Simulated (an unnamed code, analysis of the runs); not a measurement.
**Twisting the rings, from 4,4'-bipyridine, rings twisted by 0 degrees, between Au (111) faces with adatoms**

Aim: how does the conductance follow the angle between the two rings?

Program: the unnamed code. Level of theory: DFT PBE, plane waves, PAW; transmission of a junction between electrodes. Results are calculated unless marked as measured.

## (1) Set-up

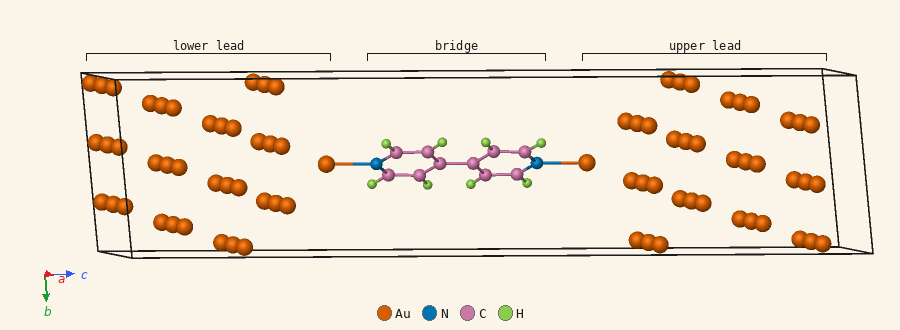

The starting structure, seen from the side, with the c axis across the page (gold orange, nitrogen blue, carbon pink, hydrogen green).

The cell holds 94 atoms: 74 Au, 2 N, 10 C and 8 H. Its edges and angles: a = 8.825 Å, b = 8.825 Å, c = 32.818 Å, α = 90.0°, β = 90.0°, γ = 60.0°. Electrodes: Au (111) 3x3 face with an adatom; the apex atoms were set 11.538 Å apart; the free molecule is c1cc(-c2ccncc2)ccn1. Regions: lower lead, 37 atoms (37 Au); bridge, 20 atoms (2 N, 10 C and 8 H); upper lead, 37 atoms (37 Au). The structure is stacked along c, and the current runs across the ab planes.

## (2) The open system, twist 0 degree

The cell is now read as a scatterer between two semi-infinite leads, named by two sites one period apart. The scattering states in its self-consistent potential are matched to the leads' states at each energy. A mesh across the current samples the surface zone of the faces.

The input, input.yaml:

```yaml
crystal:
  lattice:
    - [8.8246926292, 0.0, 0.0]
    - [4.4123463146, 7.6424079975, 0.0]
    - [0.0, 0.0, 32.8176030934]
  atoms:
    - { symbol: Au, position: [0.722222222, 0.722222222, 0.0] }
    - { symbol: Au, position: [0.722222222, 0.055555556, 0.0] }
    - { symbol: Au, position: [0.722222222, 0.388888889, 0.0] }
    - { symbol: Au, position: [0.055555556, 0.722222222, 0.0] }
    - { symbol: Au, position: [0.055555556, 0.055555556, 0.0] }
    - { symbol: Au, position: [0.055555556, 0.388888889, 0.0] }
    - { symbol: Au, position: [0.388888889, 0.722222222, 0.0] }
    - { symbol: Au, position: [0.388888889, 0.055555556, 0.0] }
    - { symbol: Au, position: [0.388888889, 0.388888889, 0.0] }
    - { symbol: Au, position: [0.833333333, 0.833333333, 0.073185635] }
    - { symbol: Au, position: [0.833333333, 0.166666667, 0.073185635] }
    - { symbol: Au, position: [0.833333333, 0.5, 0.073185635] }
    - { symbol: Au, position: [0.166666667, 0.833333333, 0.073185635] }
    - { symbol: Au, position: [0.166666667, 0.166666667, 0.073185635] }
    - { symbol: Au, position: [0.166666667, 0.5, 0.073185635] }
    - { symbol: Au, position: [0.5, 0.833333333, 0.073185635] }
    - { symbol: Au, position: [0.5, 0.166666667, 0.073185635] }
    - { symbol: Au, position: [0.5, 0.5, 0.073185635] }
    - { symbol: Au, position: [0.944444444, 0.944444444, 0.14637127] }
    - { symbol: Au, position: [0.944444444, 0.277777778, 0.14637127] }
    - { symbol: Au, position: [0.944444444, 0.611111111, 0.14637127] }
    - { symbol: Au, position: [0.277777778, 0.944444444, 0.14637127] }
    - { symbol: Au, position: [0.277777778, 0.277777778, 0.14637127] }
    - { symbol: Au, position: [0.277777778, 0.611111111, 0.14637127] }
    - { symbol: Au, position: [0.611111111, 0.944444444, 0.14637127] }
    - { symbol: Au, position: [0.611111111, 0.277777778, 0.14637127] }
    - { symbol: Au, position: [0.611111111, 0.611111111, 0.14637127] }
    - { symbol: Au, position: [0.055555556, 0.055555556, 0.219556905] }
    - { symbol: Au, position: [0.055555556, 0.388888889, 0.219556905] }
    - { symbol: Au, position: [0.055555556, 0.722222222, 0.219556905] }
[... 7 lines left out ...]
    - { symbol: "N", position: [0.500000033, 0.499998024, 0.355110763] }
    - { symbol: C, position: [0.350069995, 0.568627736, 0.376711692] }
    - { symbol: C, position: [0.343455233, 0.571436684, 0.418929553] }
    - { symbol: C, position: [0.50000007, 0.499996059, 0.441003037] }
    - { symbol: C, position: [0.656544871, 0.42855613, 0.418929553] }
    - { symbol: C, position: [0.649929957, 0.431367111, 0.376711691] }
    - { symbol: C, position: [0.500000005, 0.499996208, 0.48581133] }
    - { symbol: C, position: [0.656556756, 0.428342213, 0.507884801] }
    - { symbol: C, position: [0.649917547, 0.431590668, 0.550102661] }
    - { symbol: "N", position: [0.500000012, 0.499998086, 0.571703602] }
    - { symbol: C, position: [0.350082525, 0.56840426, 0.550102691] }
    - { symbol: C, position: [0.343443249, 0.57165087, 0.507884829] }
    - { symbol: H, position: [0.23105406, 0.623538766, 0.358655293] }
    - { symbol: H, position: [0.217577967, 0.630255521, 0.434198221] }
    - { symbol: H, position: [0.78242215, 0.369736877, 0.434198179] }
    - { symbol: H, position: [0.768945915, 0.376457293, 0.358655264] }
    - { symbol: H, position: [0.782286563, 0.372170632, 0.492616169] }
    - { symbol: H, position: [0.768874275, 0.377742698, 0.568159055] }
    - { symbol: H, position: [0.231125812, 0.62225319, 0.568159161] }
    - { symbol: H, position: [0.21771343, 0.627821795, 0.492616223] }
[... 29 lines left out ...]
    - { symbol: Au, position: [0.611111111, 0.944444444, 0.926814365] }
    - { symbol: Au, position: [0.611111111, 0.277777778, 0.926814365] }
    - { symbol: Au, position: [0.944444444, 0.611111111, 0.926814365] }
    - { symbol: Au, position: [0.944444444, 0.944444444, 0.926814365] }
    - { symbol: Au, position: [0.944444444, 0.277777778, 0.926814365] }
    - { symbol: Au, position: [0.277777778, 0.611111111, 0.926814365] }
    - { symbol: Au, position: [0.277777778, 0.944444444, 0.926814365] }
    - { symbol: Au, position: [0.277777778, 0.277777778, 0.926814365] }
kpoints:
  mp_grid: { grid: [4, 4, 1] }
scf:
  occupations: { method: fermi_dirac, width: 0.1 }
hamiltonian:
  xc: pbe
output:
  transmission: { leads: [[85, 0]], e_range: [-0.7, 0.7], de: 0.035, kmesh: [4, 4] }
  dos: { projected: true, e_range: [-5, 4] }
  write_potential: true
  write_density: true
  volumetric_format: npy
```

Command:

```bash
$ dft run input.yaml --threads 16 --pin off --max-ram 61440MiB --backend cuda --events-out ev --progress --plain --runs-dir out
```

Numbers of over 12 decimals in the logs are rounded to 6 here.

What it wrote:

```text
Engine: dft, aarch64-unknown-linux-gnu
Pseudopotentials: kind: paw
Pseudopotential: Au, paw, valence charge 19, recommended cutoff 420 eV (normal), Au.paw
Pseudopotential: N, paw, valence charge 5, recommended cutoff 420 eV (normal), N.paw
Pseudopotential: C, paw, valence charge 4, recommended cutoff 420 eV (normal), C.paw
Pseudopotential: H, paw, valence charge 1, recommended cutoff 420 eV (normal), H.paw
Functional definition: PBE
  parameter kappa = 0.804
  parameter beta = 0.066725
  exchange = pbe_x(kappa = kappa, mu = beta*pi^2/3)
  correlation = pbe_c(beta = beta)
[...]
Crystal: 94 atoms, lattice volume = 2213.282 Å³
Basis set: ecut = 420 eV, 43267 PW (Γ)
Bands: 879, of which v1, the nominal top of the filled ones, is band 732 counted from 1 (731 counted from 0)
Symmetry: 1 space group operations
Space group: P1 (ITA 1), of the structure as read, at distance tolerance 1.3e-4 Å
k-points: 10 of 16 (time reversal used)
Non-local potential: Au, projectors of the file, l = 0: 3, l = 1: 2, l = 2: 2, l = 3: 1
Non-local potential: N, projectors of the file, l = 0: 2, l = 1: 2, l = 2: 1
Non-local potential: C, projectors of the file, l = 0: 2, l = 1: 2, l = 2: 1
Non-local potential: H, projectors of the file, l = 0: 2, l = 1: 1
PAW form: soft (Blöchl's): semilocal exchange-correlation on the pseudo side does not see the compensation charge
PAW one-centre angular grid: Au, 590 points (default); XC on 64 Gauss nodes
PAW one-centre angular grid: N, 110 points (default); XC on 64 Gauss nodes
PAW one-centre angular grid: C, 110 points (default); XC on 64 Gauss nodes
PAW one-centre angular grid: H, 110 points (default); XC on 64 Gauss nodes
Initial density: superposition of atomic densities (neutral atoms: chi_scale 0, normalization atom), corrected by the library's trained network
Initial wavefunctions: pseudopotential atomic-orbital guess
[...]
Functional: x = pbe(κ = 0.804, μ = 0.219515), c = pbe(β = 0.066725)
SCF iter   1: F=—  HF=-976448.471021 eV  |F-HF|=—  |Δ(HF+E_count)|=         —  Δρ=4.10e-3  dr2=8.85e0  ethr=1.77e-3  ⟨swp⟩=5.6  Hψ=32069  notcnv=0  defer=781
preconditioner: auto → LDOS  [metal: Δε(μ)=0.057 eV  Ē_g=9.188 eV  σ=0.100 eV  W_gap=0.14  n_scr=638 (ndim 8)  ℏωp=23.3 eV  f_vac=0.318  D(μ)=30.93/eV (n_scr^D=148)  β→1.0]
SCF iter   2: F=—  HF=-976450.513554 eV  |F-HF|=—  |Δ(HF+E_count)|=    2.04e0  Δρ=1.16e-2  dr2=5.47e1  ethr=6.04e-4  ⟨swp⟩=2.2  Hψ=14794  notcnv=0  defer=1034  recentre
SCF iter   3: F=—  HF=-976448.150514 eV  |F-HF|=—  |Δ(HF+E_count)|=    2.36e0  Δρ=2.59e-3  dr2=2.65e0  ethr=6.04e-4  ⟨swp⟩=2.0  Hψ=14794  notcnv=0  defer=989
SCF iter   4: F=—  HF=-976447.884850 eV  |F-HF|=—  |Δ(HF+E_count)|=   2.66e-1  Δρ=1.36e-3  dr2=1.85e-1  ethr=1.81e-4  ⟨swp⟩=2.0  Hψ=10188  notcnv=0  defer=1006
SCF iter   5: F=—  HF=-976447.876316 eV  |F-HF|=—  |Δ(HF+E_count)|=   8.53e-3  Δρ=3.42e-4  dr2=2.68e-2  ethr=1.26e-5  ⟨swp⟩=2.0  Hψ=12162  notcnv=0  defer=1006
SCF iter   6: F=—  HF=-976447.886884 eV  |F-HF|=—  |Δ(HF+E_count)|=   1.06e-2  Δρ=2.96e-4  dr2=1.12e-2  ethr=1.83e-6  ⟨swp⟩=2.0  Hψ=12132  notcnv=0  defer=1006
[...]
SCF iter  10: F=—  HF=-976447.878072 eV  |F-HF|=—  |Δ(HF+E_count)|=   2.09e-6  Δρ=5.86e-6  dr2=7.34e-6  ethr=2.93e-9  ⟨swp⟩=2.0  Hψ=12073  notcnv=0  defer=1004
SCF iter  11: F=—  HF=-976447.878072 eV  |F-HF|=—  |Δ(HF+E_count)|=   1.79e-7  Δρ=1.61e-6  dr2=1.65e-7  ethr=5.01e-10  ⟨swp⟩=2.0  Hψ=12093  notcnv=0  defer=1004
SCF iter  12: F=-976447.878072 eV  HF=-976447.878072 eV  |F-HF|=2.33e-10  |Δ(HF+E_count)|=   9.78e-9  Δρ=3.57e-7  dr2=3.36e-9  ethr=6.83e-12  ⟨swp⟩=13.2  Hψ=35995  notcnv=0
SCF 1 converged in 12 iterations: F = -976447.878072 eV  dr2 = 3.36e-9
  greatest PAW one-centre occupation: 1.000 electrons in one spin orbital (limit 2), on the Au atom at site 32 (counted from 0), in its partial waves of l = 0
transmission: 50 of 500 steps passed
transmission: 103 of 500 steps passed
[...]
transmission: 450 of 500 steps passed
[...]
SCF converged after 12 iterations
[...]
--- Transmission ---
  basis      : 595 plane waves across, 50 finite elements along
  points     : 10, standing for a mesh of 4 x 4
  on the GPU : 10 of these points
  filling    : by the input's occupations and mesh, since the crystals that have channels conduct as metals do. If one of these is a semiconductor, that mesh has misplaced its level
  energies   : 41 from -0.700000 to 0.700000 eV about the Fermi level, 0.035000 eV apart; the leads are filled to 0.000000 eV, and channels, transmission and decay are at 0.000000 eV
  crystal 0  : Au9, at the sites [85, 0], period 2.4018 Å, over 19.21 Å; its Hamiltonian steps by up to 22.6 meV
    offset         : up to 0.0000 Å between an atom of the period and one for which it stands
    filled         : 1.2 meV over the level at which it is neutral
    channels       : 7.687500e0 a spin
    conductance    : 8.8263e14 S/m² at 300 K; may be off by some 0.0 % by where its bands' edges are placed, 11.4 % from the k-mesh, 0.0 % from the distance to neutral
  junction   : crystal 0 to crystal 0, -0.50 to 29.91 Å
    transmission   : 1.237805e-2 a spin
    conductance    : 1.8586e12 S/m² at 300 K (1.7887e12 on every other point, 2.0481e12 on every other energy)
    error estimate : 10.2 % from the energy spacing and 19.8 % from band edges of the leads and from resonances (wavevectors taken as independent; lower de), 8.9 % from the k-mesh, 63.8 % from the steps of its leads' Hamiltonians or their offsets (lay more layers), 1.6 % from the distance to neutral
    resistance     : 5.3692e-1 Ω µm² beyond half of each lead's own
```

It took 2.9 min on 1 × NVIDIA GB200 with 16 threads of Arm Neoverse V2, shared host; peak memory 18 GiB.

In the SCF lines HF is the Harris–Foulkes energy and dr2 the Hartree energy of the density residual, in eV; the loop may stop once dr2 is under the threshold and the program's other checks hold. Hψ counts applications of the Hamiltonian.

This step gave:

```yaml
energy_at_zero_smearing: -976447.3688 eV
transmission_at_the_fermi_level_a_spin_zone_mean: 0.01238
potential_step_in_the_lower_lead: 22.6 meV
conductance_of_the_junction: 0.01618 G₀
conductance_of_the_bulk_lead_a_3x3_cell_mean_over_the_mesh: 7.683 G₀
channels_of_the_bulk_lead_one_spin_mean_over_the_mesh: 7.688
```

Table of transmission, one spin by energy, zero at the Fermi level:

```tsv
energy (eV)	transmission, one spin
-0.700	8.5e-4
-0.595	0.00105
-0.490	0.00156
-0.385	0.00164
-0.315	0.00195
-0.210	0.00300
-0.105	0.00532
0.000	0.0124
0.105	0.0535
0.210	0.825
0.315	0.0443
0.385	0.0177
0.490	0.00794
0.595	0.00485
0.700	0.00349
```

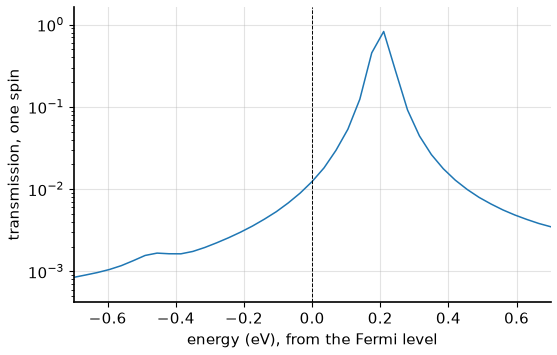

Transmission, one spin, plotted against energy.

Open channels of the lead, one spin against energy, zero at the Fermi level:

```tsv
energy (eV)	open channels of the lead, one spin
-0.700	5.69
-0.595	5.81
-0.490	5.81
-0.385	6.56
-0.315	7.31
-0.210	7.69
-0.105	7.69
0.000	7.69
0.105	7.69
0.210	7.31
0.315	7.31
0.385	7.31
0.490	7.31
0.595	7.31
0.700	7.31
```

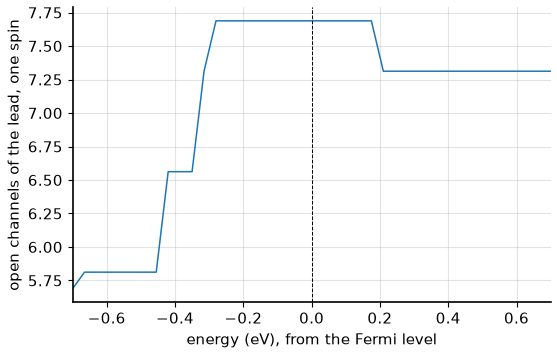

Open channels of the lead, one spin against energy.

The planar mean of the electrostatic potential energy, less the Fermi level oscillates, so the rows of the table below give means over windows of 2.33 Å about each position, cut where the curve ends. Its maxima inside the range that stand out by 2 % of the span (Å: eV): 1.3: 0.671, 3.5: 0.726, 6.1: 0.711, 8.6: 3.17, 10.6: 3.84, 13.0: 2.32, 15.2: 2.48, 17.5: 2.19, 19.7: 3.82, 21.7: 3.19, 24.4: 0.935, 26.8: 0.925, 29.2: 0.886, 31.7: 0.896. Its minima: 2.3: -16.1, 4.8: -16.2, 7.1: -16.0, 9.6: 2.46, 12.4: 0.540, 14.0: 0.135, 16.5: 0.159, 18.2: 0.503, 21.0: 2.44, 23.3: -15.7, 25.5: -16.1, 28.1: -15.8, 30.3: -16.1.

Table of planar mean of the electrostatic potential energy, less the Fermi level by z; means over each step:

```tsv
z (Å)	planar mean of the electrostatic potential energy, less the Fermi level (eV)
1.17	-7.58
3.50	-7.62
5.83	-7.56
8.16	-4.00
10.48	2.99
12.82	1.09
15.14	1.30
17.48	1.03
19.80	2.92
22.13	-3.10
24.46	-7.53
26.80	-7.58
29.12	-7.61
31.45	-7.63
```

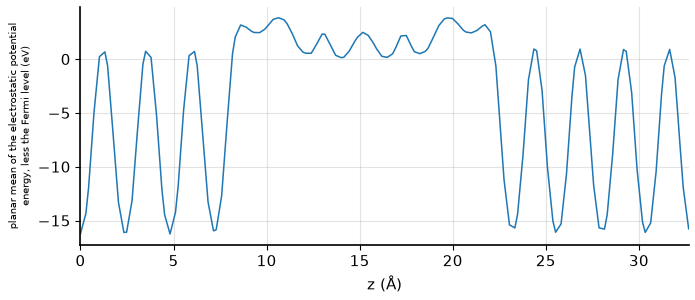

Planar mean of the electrostatic potential energy, less the Fermi level against z.

By hand: the program gives 1.8586 × 10^12 S/m² over the cell's cross-section of 67.44 Å² = 6.744 × 10^-19 m², so one cell conducts 1.253 × 10^-6 S. Divided by G0 = 2e²/h = 7.748 × 10^-5 S this is 0.0162 G0, a resistance of 798 kΩ.

The conductance is 0.0162 G₀; the transmission at the nearest energy alone would give 0.0124 G₀, so T(E) varies within the thermal window. The value hangs on where a semilocal functional puts the molecule's levels, which is known only roughly. The lead's Hamiltonian steps by 22.6 meV, which the program lets pass, though it counts in the error estimate. The largest term of the program's error estimate is 64 %, from the steps of its leads' Hamiltonians or their offsets.

## (3) Landauer integrals

This step: Landauer integrals over the computed T(E), interpolated linearly between its energies (analysis of the runs above).

Conductance and thermopower are moments of T(E) over the thermal window; sliding the window along E stands for a gate that leaves T(E) rigid.

This step gave:

```
conductance at 300 K, interpolated from T(E) : 0.01669 G₀
thermopower at 300 K                         : -128.0 μV/K
Lorenz number over L0                        : 1.851
```

T(E) held rigid; rough near sharp steps of T(E). Conductance at 300 K against shift of the leads' level:

```tsv
shift of the leads' level (eV)	conductance at 300 K (G₀)
-0.350	0.00183
-0.300	0.00214
-0.250	0.00261
-0.200	0.00330
-0.150	0.00436
-0.100	0.00610
-0.050	0.00935
0.000	0.0167
0.050	0.0374
0.100	0.104
0.150	0.277
0.200	0.443
0.250	0.313
0.300	0.123
0.350	0.0449
```

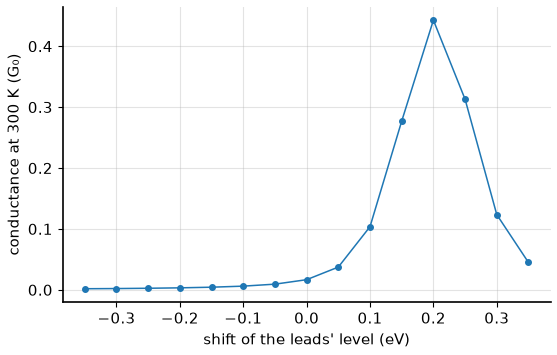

Conductance at 300 K against shift of the leads' level.

T(E) held rigid; rough near sharp steps of T(E). Thermopower at 300 K against shift of the leads' level:

```tsv
shift of the leads' level (eV)	thermopower at 300 K (μV/K)
-0.350	-18.4
-0.300	-26.8
-0.250	-32.8
-0.200	-38.9
-0.150	-47.4
-0.100	-62.2
-0.050	-88.0
0.000	-128
0.050	-165
0.100	-159
0.150	-96.2
0.200	-7.76
0.250	83.4
0.300	150
0.350	161
```

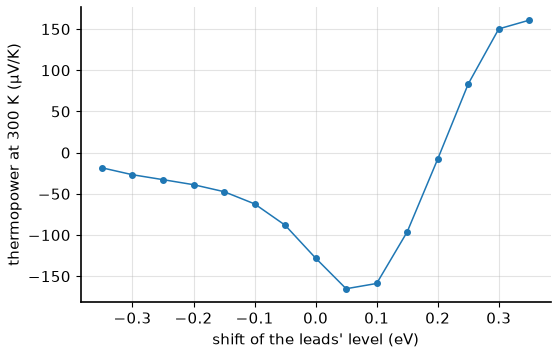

Thermopower at 300 K against shift of the leads' level.

The two levels move by half the bias each and T(E) is held rigid. Table of current from the zero-bias T(E) by bias:

```tsv
bias (V)	current from the zero-bias T(E) (μA)
0.000	0
0.100	0.146
0.200	0.424
0.300	1.14
0.400	2.61
0.500	4.18
0.600	5.00
0.700	5.30
0.800	5.43
```

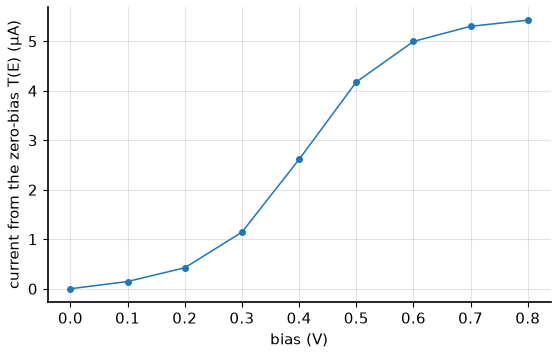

Current from the zero-bias T(E) against bias.

By hand, Mott's formula: S = −(π²k²T/3e) d ln T/dE, and π²k²T/3e = 7.33 μV/K × eV at 300 K. The computed T is 0.00680 at -0.070 eV and 0.0296 at +0.070 eV, so d ln T/dE ≈ 10.5 per eV and S ≈ -77.0 μV/K, against -128 from the integrals. The two differ since ln T is not straight over the thermal window.

The thermopower is -128 μV/K. The Lorenz ratio is 1.85, where the Wiedemann-Franz law gives 1. These values rest on a semilocal level alignment and on the mesh across the current. Moving the level by up to 0.1 eV either way gives -165 to -62 μV/K.

(Part 1 of 3 ends here.)

[Logs are printed without paths, hosts, clocks, repeated set-up lines and the standing remarks that a program may print on its own settings, such as how far it seeks lower states.]

[Hosts, paths, dates, database ids (printed as entryN), source tags and the programs' standing remarks are cut or masked in the printed files.]
